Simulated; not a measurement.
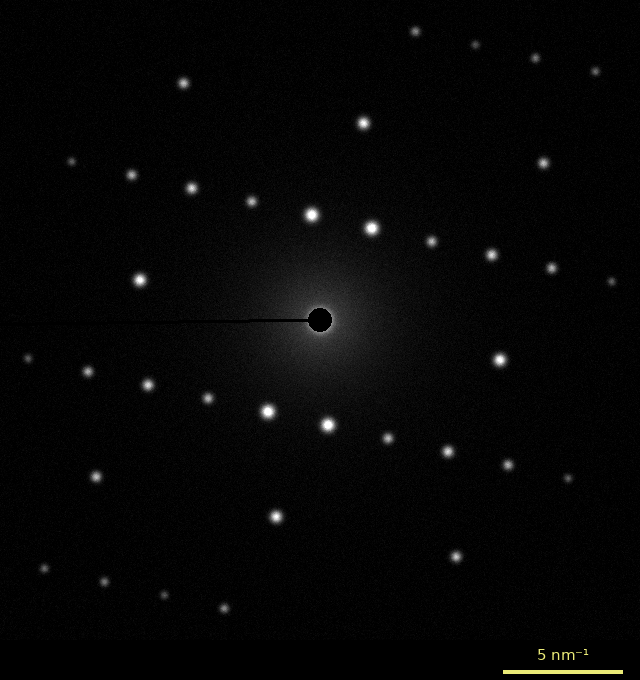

Kinematic zone-axis pattern, calculated for 100 keV electrons with B = 0.3 Å².

Phase: Ti, space group P6/mmm (No. 191), a = 4.454 Å, c = 2.770 Å (hexagonal axes). Structure: the input geometry of an electronic-structure calculation (not necessarily at equilibrium); the starting structure was generated, so it need not be a known form of this composition.

### Measure the pattern against the scale bar and name the zone.

The spots form a centred rectangular net whose two shortest vectors correspond to d = 3.86 Å and 2.25 Å, 73.0° apart. They index as 0 1 0 (itself too weak to see) and 1 0 -1, so the zone axis is ±[101] (or an equivalent direction of <101>).

### Which reflections of this zone are missing, and why?

Reflections such as 0 1 0, 0 2 0, 2 -2 -2 are allowed by the space group alone, but for these atoms absent or too weak to see.

Run time: the calculation behind this (3 atoms in its input) took 3.1 s on 2 threads (processor not recorded). The program was a development build.
